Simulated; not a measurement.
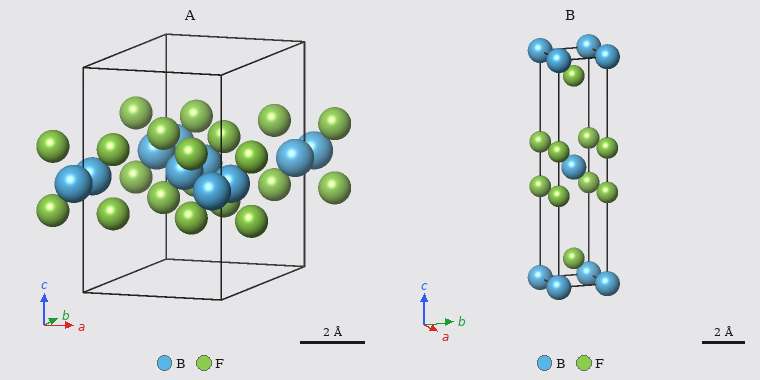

Two structures of BF₂, each relaxed to rest (conventional cells in solid outline, small ones repeated, not to one scale). Method: DFT PBE, scalar-relativistic, plane waves, PAW, without spin polarisation.

### State the structure in each panel.

A: 12 atoms a cell on a base-centred orthorhombic lattice, Cmmm. B: 6 atoms a cell on a body-centred tetragonal lattice, I4/mmm.

### Which form lies lower?

A is lower, by 542 meV/atom at this level of theory (energies at zero smearing). Volumes: A 21.1, B 11.6 Å³/atom.

One or both may be structure types tried for this composition rather than known phases.

Of two timed runs behind this (PBE cell relaxation), the shorter took 2.2 min of wall time and the longer 4 min, on one thread of Arm Neoverse N1 or Intel Xeon at 2.7 GHz. Shared hosts; development build.
